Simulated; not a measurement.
# A series of single points on Be

System: Be (Fd-3m, 2 atoms in the cell).
Method: DFT, PBEsol, plane waves (420 eV) with PAW, scalar-relativistic, no spin polarisation.

The 6 runs differ only in the geometry, by an even scaling of the cell at fixed fractional positions.

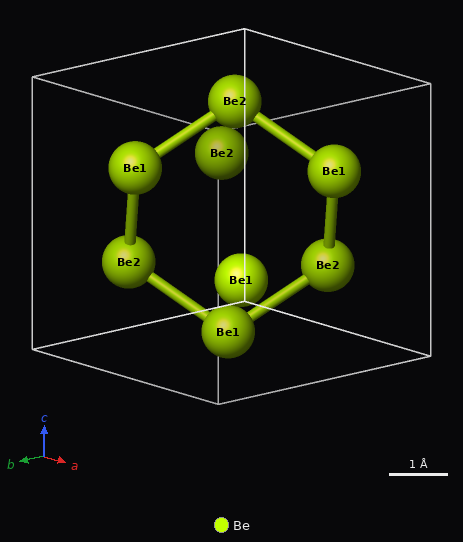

Figure 1. The structure of run 4 (ball-and-stick view of the cell 4 times as large as that of the calculation, set on its symmetry axes, seen at an oblique angle; atoms are numbered from 1 in the order of the input).

### Input of run 4
```yaml
crystal:
  lattice:
    - [0.0, 2.4697207854, 2.4697207854]
    - [2.4697207854, 0.0, 2.4697207854]
    - [2.4697207854, 2.4697207854, 0.0]
  atoms:
    - { symbol: Be, position: [0.125, 0.125, 0.125] }
    - { symbol: Be, position: [0.875, 0.875, 0.875] }
hamiltonian:
  xc: pbesol
  pseudopotentials:
    kind: paw
    paw:
      Be: "pseudopotentials/Be.paw"
basis:
  ecutwfc: 420
  fft_grid_basis: typed
kpoints:
  mp_grid: { grid: [13, 13, 13], shift: [0, 0, 0] }
magnetization:
  spin_polarized: false
scf:
  occupations: { method: fermi_dirac, width: 0.1 }
  lower_state_search: "off"
output:
  stress: true
```

Lattice vectors (Å) and fractional positions of run 4:
```
   0.000000    2.469721    2.469721
   2.469721    0.000000    2.469721
   2.469721    2.469721    0.000000
Be  0.125000  0.125000  0.125000
Be  0.875000  0.875000  0.875000
```

Run 2 differs from it as follows:
```diff
-    - [0.0, 2.4697207854, 2.4697207854]
-    - [2.4697207854, 0.0, 2.4697207854]
-    - [2.4697207854, 2.4697207854, 0.0]
+    - [0.0, 2.4046977004, 2.4046977004]
+    - [2.4046977004, 0.0, 2.4046977004]
+    - [2.4046977004, 2.4046977004, 0.0]
```

### Results, with one run withheld

```csv
run,volume per atom (Å³),"free energy per atom, from the lowest run given (meV)",pressure (GPa)
1,13.326,14.57,4.32
2,13.905,?,?
3,14.485,0.00,−0.03
4,15.064,3.21,−1.69
5,15.644,11.93,−3.09
6,16.223,25.27,−4.26
```

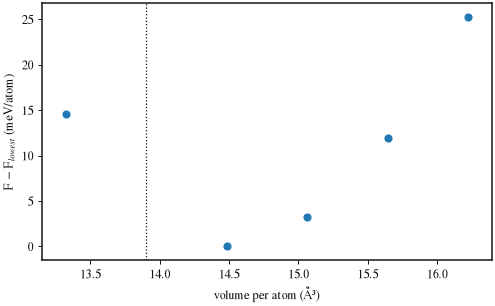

Figure 2. Free energy per atom of the runs given; the dotted line marks run 2.

Estimate the energy of run 2 from the others.

A cubic polynomial in V^(−2/3) (the Birch–Murnaghan form), fitted to the 5 runs given, misses them by under 0.01 meV per atom. With x = V^(−2/3) − 0.16521 Å⁻², it reads F = 1.6335 − 1036.9 x + 1.6553e+05 x² − 2.8968e+05 x³ (meV per atom). At run 2 it gives 3.37 meV per atom, and the run itself gives 3.36. The slope of the fit gives a pressure −dF/dV of 1.95 GPa there, and the run prints 1.95 GPa. The fit has its minimum at 14.475 Å³ per atom, where V d²F/dV² gives 45.4 GPa: the bulk modulus at this level, since symmetry fixes the shape and the positions.

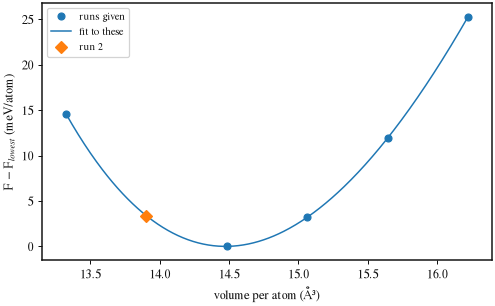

Figure 3. The fit and the withheld run.

### Output, shortened to warnings, some set-up lines, iterations and results (run 2)
```
Warning: [file] the record states the generating functional pbe (its physics header spells it `PBE`), which answers neither for hamiltonian.xc's functional nor for the pbesol family's — results may be inconsistent (PPs are generated against a specific XC)
Basis set: ecut = 420 eV, 537 PW (Γ)
Symmetry: 48 space group operations
k-points: 84 of 2197
Initial density: superposition of atomic densities (neutral atoms: chi_scale 0, normalization atom), corrected by the library's trained network
[...]
SCF iter   1: F=—  HF=-177.329140 eV  |F-HF|=—  |Δ(HF+E_count)|=         —  Δρ=2.45e-3  dr2=1.52e-3  ethr=1.77e-3  ⟨swp⟩=5.4  Hψ=4574  notcnv=0
SCF iter   2: F=—  HF=-177.329848 eV  |F-HF|=—  |Δ(HF+E_count)|=   7.08e-4  Δρ=1.26e-3  dr2=3.57e-4  ethr=3.81e-5  ⟨swp⟩=1.4  Hψ=1207  notcnv=0
SCF iter   3: F=—  HF=-177.330090 eV  |F-HF|=—  |Δ(HF+E_count)|=   2.42e-4  Δρ=6.11e-5  dr2=6.47e-7  ethr=8.94e-6  ⟨swp⟩=2.0  Hψ=659  notcnv=0
SCF iter   4: F=—  HF=-177.330091 eV  |F-HF|=—  |Δ(HF+E_count)|=   6.12e-7  Δρ=4.94e-6  dr2=5.42e-9  ethr=1.62e-8  ⟨swp⟩=2.0  Hψ=663  notcnv=0
SCF iter   5: F=-177.330091 eV  HF=-177.330091 eV  |F-HF|=4.46e-12  |Δ(HF+E_count)|=   4.41e-9  Δρ=3.88e-7  dr2=1.51e-11  ethr=1.35e-10  ⟨swp⟩=2.0  Hψ=693  notcnv=0
SCF iter   6: F=-177.330091 eV  HF=-177.330091 eV  |F-HF|=0.00e0  |Δ(HF+E_count)|=  2.93e-12  Δρ=1.14e-8  dr2=3.82e-14  ethr=1.00e-12  ⟨swp⟩=1.0  Hψ=1250  notcnv=0
SCF 1 converged in 6 iterations: F = -177.330091 eV  dr2 = 3.82e-14
SCF converged after 6 iterations
Free energy (F): -177.330091 eV
Harris-Foulkes:  -177.330091 eV  (|F-HF|=0.00e0)
Internal energy: -177.302936 eV  (E = F + TS)
E sigma→0 (E₀):  -177.316513 eV
Entropy (-TS):   -0.027155 eV (-13.577 meV/atom)
Fermi energy:    2.674934 eV
--- Per-component energies (eV) ---
  E_band       = -0.803460
  E_kinetic    = 32.756423
  E_local      = -8.729604  (includes V_loc(G=0)·N_el)
  E_nonlocal   = 11.547851
  E_hartree    = 1.425564
  E_xc         = -35.118702
  E_vxc        = -36.285819  (∫ρ·V_xc dr)
  E_paw        = -114.689821  (= ΣΔE_a)
  E_vpaw       = -2.943438  (= ΣTr[D̂ρ^β])
  E_aug_tail   = -0.000001  (compensation charges beyond the density's cutoff)
  E_ewald      = -64.513708
  E_core_change = 0.019063  (= ΣΔE_core)
  E_smearing   = -0.027155  (= −TS)
  E_closure    = 0.000000  (closes the sum)
  Σ components = -177.330091   (vs F -177.330091, Δ=0.00e0)
--- Stress (GPa, compression-positive) ---
        1.949414       0.000000       0.000000
       -0.000000       1.949414      -0.000000
        0.000000      -0.000000       1.949414
  P = ⅓ Tr σ = 1.9494 GPa (19.494 kbar)
```

Warnings of the run: the PAW datasets were made with another functional.

Cost: 6 timed runs behind this (PBEsol equation of state; inputs of 2 atoms) needed 0.6 to 0.66 s of wall time each (median 0.64 s), on 2 threads (processor not recorded). The program was a development build.
